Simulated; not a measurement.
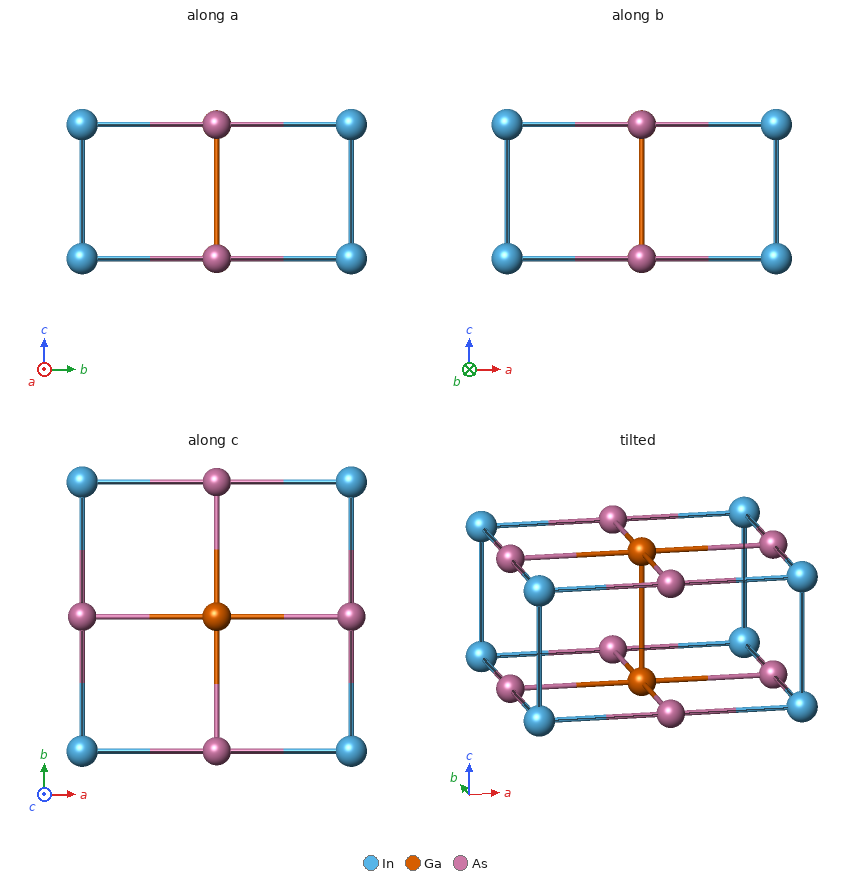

Shown here is a ball-and-stick view of the crystal, taken along the a axis, along the b axis, along the c axis and slightly off an axis. The conventional unit cell is outlined; an atom on or near a face, edge or corner is repeated at each equivalent position.

Lattice parameters: a = 5.6342 Å, b = 5.6342 Å, c = 2.8068 Å, α = 90.000°, β = 90.000°, γ = 90.000°.

Give the structure in the form of a CIF with its space group and independent sites.

```cif
data_structure
_symmetry_space_group_name_H-M 'P 4/m m m'
_symmetry_Int_Tables_number 123
_cell_length_a 5.6342
_cell_length_b 5.6342
_cell_length_c 2.8068
_cell_angle_alpha 90.000
_cell_angle_beta 90.000
_cell_angle_gamma 90.000
_cell_volume 89.10
loop_
_atom_site_label
_atom_site_type_symbol
_atom_site_symmetry_multiplicity
_atom_site_Wyckoff_symbol
_atom_site_fract_x
_atom_site_fract_y
_atom_site_fract_z
_atom_site_occupancy
In1 In 1 a 0.0000 0.0000 0.0000 1
Ga1 Ga 1 c 0.5000 0.5000 0.0000 1
As1 As 2 f 0.0000 0.5000 0.0000 1
```

Origin of the cell: a random cell made by a generator, so it need not be a real form of the compound. This is the structure after a relaxation with DFT PBE, scalar-relativistic, plane waves, PAW.

Cost: a run of the PBE cell relaxation behind this (4 atoms in its input) took 24 min (wall time) on one thread of Intel Xeon Platinum 8259CL (Skylake/Cascade Lake), with a peak memory of 0.74 GiB. The command was `dft run input.yaml --threads 1 --pin off --max-ram 2560MiB --backend cpu --events-out ev --progress --plain --runs-dir out`. The host was shared with other jobs. The program was a development build.
